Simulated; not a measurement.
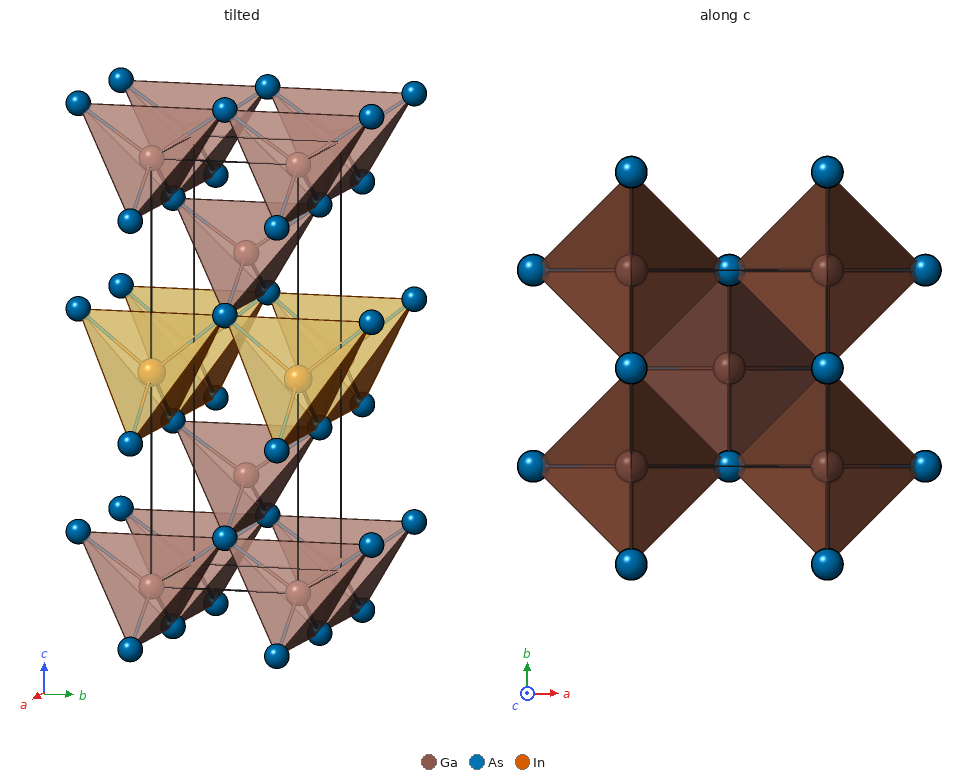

The figure gives a polyhedral picture of the atoms, viewed slightly off an axis and along the c axis. The conventional unit cell is outlined; an atom on or near a face, edge or corner is repeated at each equivalent position. Some neighbours outside the box are added.

InGa₃As₄, space group P-4m2 (No. 115), a = 4.08 Å, b = 4.08 Å, c = 11.59 Å, α = 90.00°, β = 90.00°, γ = 90.00°.

Level of theory and settings: difference of finished runs, DFT, PBE, plane waves, PAW, a basis cut at 420 eV.

**Predict the gap.**

A semiconductor at this level, with a gap of 0.12 eV.

The cell started as a structure type filled with these elements by a generator (whether the compound takes this form wasn't checked). Earlier steps of the study, as a rule a relaxation of our own, may have changed the cell and positions, so they can lie some per cent off the listed ones. The program was used for an electronic-structure calculation on it.
